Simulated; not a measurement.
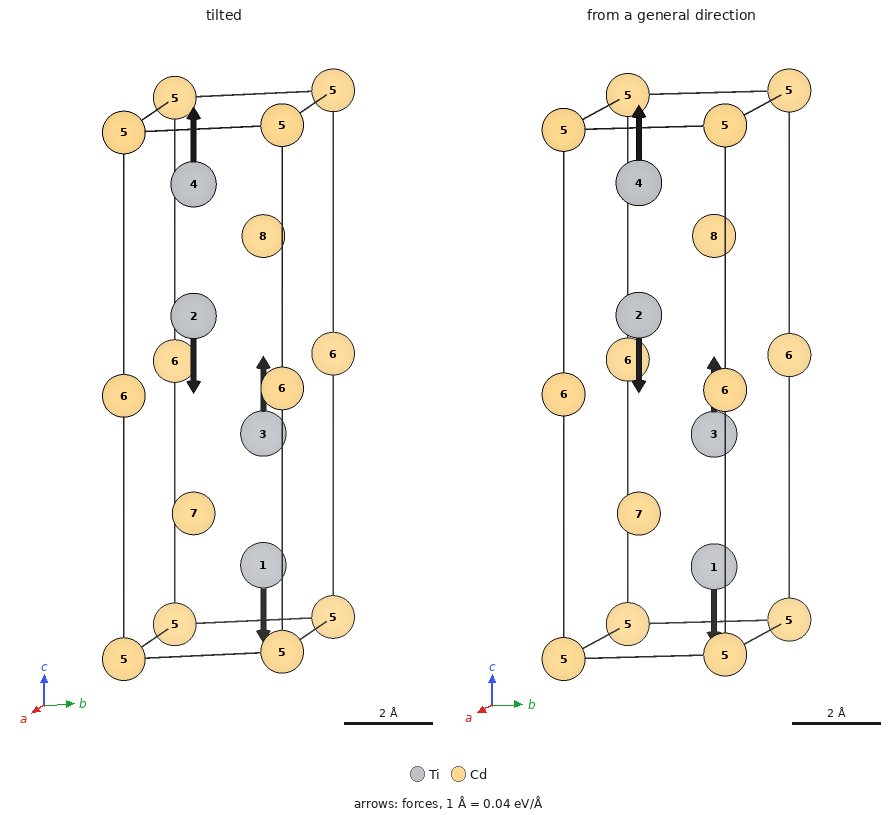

The crystal in a spheres-only representation, seen slightly off an axis and from a general direction. The parallelepiped is the simulation cell. The arrows are the computed forces on the atoms.

System: TiCd. Calculation details: DFT, PAW plane waves, PBE; a kinetic-energy cutoff of 420 eV, the zone sampled with 10×10×3 points, Gaussian smearing of 0.046 eV, no spin polarisation.

**Judging by the arrows, is the geometry relaxed?**

No. The atoms still feel forces of up to about 0.054 eV/Å, above a usual threshold of 0.01 to 0.03 eV/Å.

**Where does the largest force act?**

All Ti atoms, about 0.054 eV/Å.

About the cell: it is a generated cell, made by putting these elements into a known structure type (the compound may or may not exist in this form), and it is unrelaxed. The program was used for an electronic-structure calculation on it.

Timing: the run behind this (8 atoms in its input) took 78 s of wall time on one thread (processor not recorded). The program was a development build.
